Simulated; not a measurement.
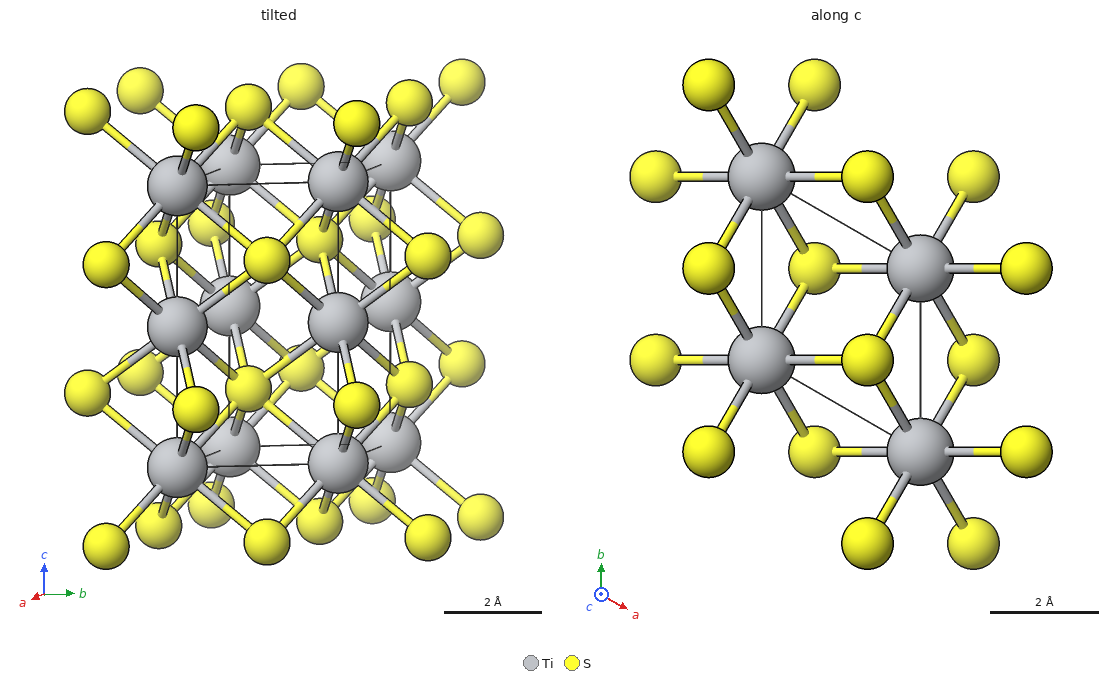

Ball-and-stick representation of a periodic structure, projected slightly off an axis and along the c axis. Thin lines show the conventional unit cell, with boundary atoms drawn in all their periodic places. Some atoms of the next cells are drawn as well. Cell: a = 3.42 Å, b = 3.42 Å, c = 5.92 Å, α = 90.00°, β = 90.00°, γ = 120.00°.

Shown is a generated cell, made by putting these elements into a known structure type (the compound may or may not exist in this form), as it stood before any relaxation. It was the input of a calculation with the program.

Caption:

The structure is one of TiS. The lattice is primitive hexagonal and the space group P6_3/mmc (No. 194). Type of structure: nickel arsenide (NiAs) type. Counting shared atoms by their share gives 2 Ti, 2 S, or 4 atoms. The coordination shell of Ti holds six S in an octahedral arrangement at about 2.5 Å. Around each S lie six Ti in a distorted trigonal prismatic arrangement at about 2.5 Å. Not all metal-metal contacts are counted. The bonds build a three-dimensional framework.

Setup: unnamed code, DFT, PAW plane waves, r2SCAN; an energy cutoff of 500 eV, k-points about 0.27 Å⁻¹ apart, Fermi-Dirac smearing of 0.1 eV, collinear spins.

Which atoms carry magnetic moments in this run, and how do they order?

The state reached is ferromagnetic. Sizes: Ti 0.3 μB; net moment 1.8 μB in the run's cell of 8 atoms.

Predict the gap.

A metal: bands cross the Fermi level.

What net charge does each kind of atom have (Bader)?

Ti +1.48 e; S -1.48 e.

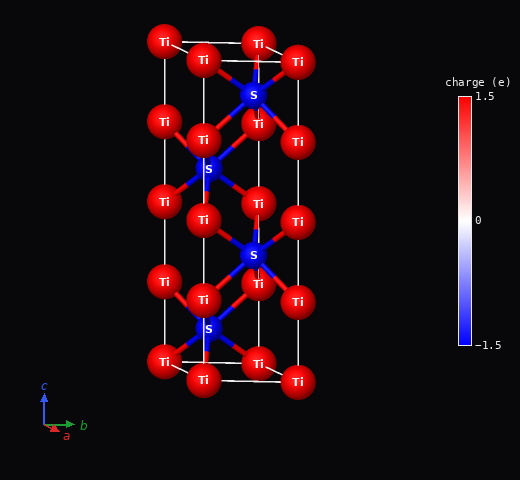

The atoms coloured by those charges. The run's cell of 8 atoms is drawn, so axes and origin can differ from the first picture.

Do the forces and the stress vanish for this geometry?

No. All forces vanish to within 0.01 eV/Å. The pressure is 3.3 GPa. The stress isn't hydrostatic: its largest component is 10.3 GPa in size.

Timing: the run behind this (8 atoms in its input) needed 9.5 min (wall time) on one thread (processor not recorded). The program was a development build.
